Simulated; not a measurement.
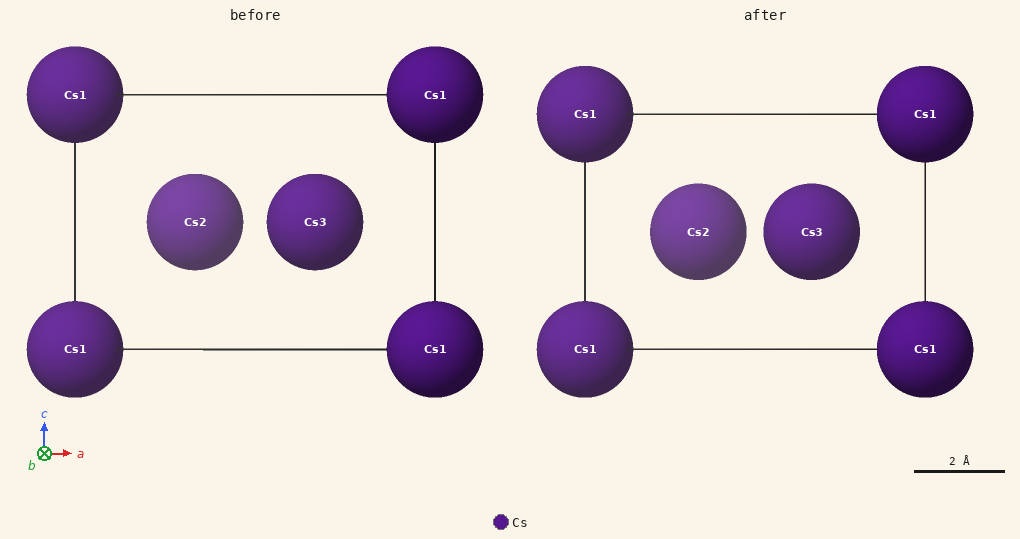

The structure of a crystal of Cs (built on the omega_191 type) before (left) and after (right) a relaxation, at one scale.

The picture is a spheres-only view of the cell of the calculation, seen along the b axis.

Case: omega type (P6/mmm, No. 191).

The calculation used DFT PBE, scalar-relativistic, plane waves, PAW.

The input:
```yaml
crystal:
  lattice:
    - [9.3149276026, 0.0, 0.0]
    - [-4.6574638013, 8.0669639382, 0.0]
    - [0.0, 0.0, 5.7104556172]
  atoms:
    - { symbol: Cs, position: [0.0, 0.0, 0.0] }
    - { symbol: Cs, position: [0.3333333333, 0.6666666667, 0.5] }
    - { symbol: Cs, position: [0.6666666667, 0.3333333333, 0.5] }
basis:
  ecutwfc: 420
kpoints:
  mp_grid: { grid: [6, 6, 8] }
hamiltonian:
  xc: pbe
scf:
  occupations: { method: gaussian, width: 0.1 }
output:
  forces: true
  stress: true
  eigenvalues: true
relax:
  adjacent_minimum: "off"
  f_tol: 0.01
  max_steps: 80
  cell: { stress_tol: 0.05 }
```

### What changed between the two?

The energy falls by 24.2 meV per atom in 4 accepted moves (5 points after the start). All forces vanish by symmetry, so only the cell relaxes. Pressure: −0.26 GPa at the start and 0.00 GPa at the end. At 1 point the geometry stayed and the basis and grid were re-selected for the new cell (energy shift of 0.1 meV per atom at most each time). No atom moves by more than 0.005 Å relative to the cell. The drawn cell changes as follows: a = b 9.315 → 8.799 Å (−5.5 %), c 5.710 → 5.274 Å (−7.6 %); the volume changes by −17.6 %. Some distances before and after: Cs1–Cs1 5.710 → 5.274 Å, Cs2–Cs3 5.378 → 5.080 Å. The space group stays P6/mmm (No. 191). The run took about 70 core-seconds on a shared host.
